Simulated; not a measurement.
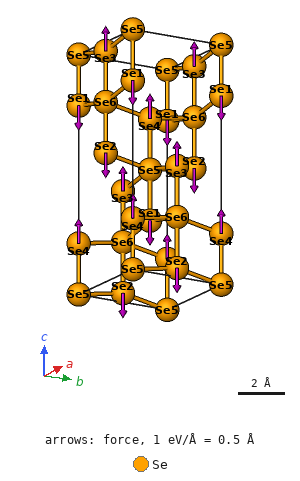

Starting geometry of a crystal of Se (a generated structure, set up in I4_1/amd) (coarse preliminary run) with the computed forces as purple arrows. The picture is a ball-and-stick view of the conventional cell (2 times the calculation's cell), seen from a free direction. Lengths and directions refer to the drawn axes.

Method: DFT PBE, scalar-relativistic, plane waves, PAW. (plane-wave cutoff 420 eV; k-point mesh 6 × 6 × 6; occupations gaussian; smearing width 0.1 eV; no spin polarisation; cell and atoms relaxed; force threshold 0.04 eV/Å; at most 70 steps)

Question: Is this structure relaxed? If not, where do the atoms go?

Answer: It isn't relaxed: the largest force vector, on Se atoms, is 2.30 eV/Å. The atoms end up moving mostly along the starting forces (cosine between the two patterns 1.00). The largest moves relative to the cell, 0.49 Å, are those of Se1, Se2, Se3 and Se4. Se4 goes along +c. The drawn cell changes as follows: a = b 4.520 → 5.351 Å (+18.4 %), c 10.901 → 10.218 Å (−6.3 %); the volume changes by +31.4 %. Some distances before and after: Se1–Se3 2.962 → 3.861 Å, Se1–Se4 3.298 → 3.791 Å, Se1–Se6 2.296 → 2.678 Å, Se1–Se5 2.320 → 2.669 Å. Among the angles between lasting bonds that change: Se6–Se4–Se6 159.7° → 175.1°, Se5–Se4–Se6 100.2° → 87.6°, Se1–Se5–Se3 79.8° → 92.4°. The space group stays I4_1/amd (No. 141). After 9 accepted moves (12 points after the start) the energy has fallen by 1221 meV per atom. The largest force component goes from 2.3 to 0.0011 eV/Å. The pressure goes from 52.53 to 0.17 GPa. The line search rejected the trial step at point 7 of the run, counted from 0. The SCF was repeated twice at an unchanged geometry on a basis and grid sized afresh for the cell, which shifted the energy by 7.0 meV per atom at most. The run took 2.9 min on 1 thread of Arm Neoverse V1 (shared host), peak memory 0.49 GiB.
